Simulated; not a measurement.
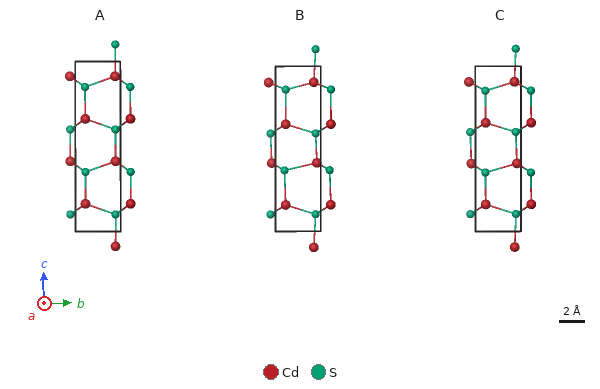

3 geometries from one relaxation of a crystal of CdS (a generated structure, set up in P1) (coarse preliminary run), in shuffled order. The picture is a ball-and-stick view of the cell of the calculation, reduced to other axes, seen along the a axis. Lengths and directions refer to the drawn axes.

Theory: DFT PBE, scalar-relativistic, plane waves, PAW. Set-up: plane-wave cutoff 420 eV; k-point mesh 4 × 4 × 1; occupations gaussian; smearing width 0.1 eV; no spin polarisation; cell and atoms relaxed; force threshold 0.025 eV/Å; at most 60 steps.

### Order the frames from highest to lowest energy.

B, C, A. They are steps 0, 1, 3, at +0.943 eV per cell of the calculation, +0.168 eV per cell of the calculation relative to the last. Over 2 accepted moves (3 points after the start) the energy falls by 0.943 eV per cell of the calculation. The largest force component goes from 2 to 0.013 eV/Å. The pressure goes from 4.61 to −0.02 GPa. The SCF was repeated once at an unchanged geometry on a basis and grid sized afresh for the cell, which shifted the energy by 2.0 meV per cell of the calculation at most. The atom that moves furthest relative to the cell is an S atom (0.29 Å along [−3 2 −2]). Largest moves by element: S 0.29 Å, Cd 0.24 Å. The volume changes by +4.9 %, with a 4.113 → 4.195 Å (+2.0 %), b 4.162 → 4.188 Å (+0.6 %), c 13.289 → 13.689 Å (+3.0 %), α 89.6° → 89.9°, β 89.6° → 89.8°, γ 60.9° → 60.1°. Near-neighbour distances that change, for instance: Cd–S 2.274 → 2.565 Å, Cd–S 2.801 → 2.568 Å, Cd–S 2.339 → 2.565 Å, Cd–S 2.377 → 2.567 Å. Among the angles between lasting bonds that change: S–Cd–S 121.6° → 109.3°, Cd–S–Cd 121.6° → 109.3°, S–Cd–S 97.0° → 108.7°. The space group, which depends on the tolerance, stays P1 (No. 1).

The PBE cell relaxation behind this (8 atoms in its input) took 42 s of wall time on one thread of Arm Neoverse V1, with a peak memory of 0.43 GiB. The command was `dft run input.yaml --threads 1 --pin off --max-ram 2560MiB --backend cpu --events-out ev --progress --plain --runs-dir out`. The host was shared with other jobs. The program was a development build.
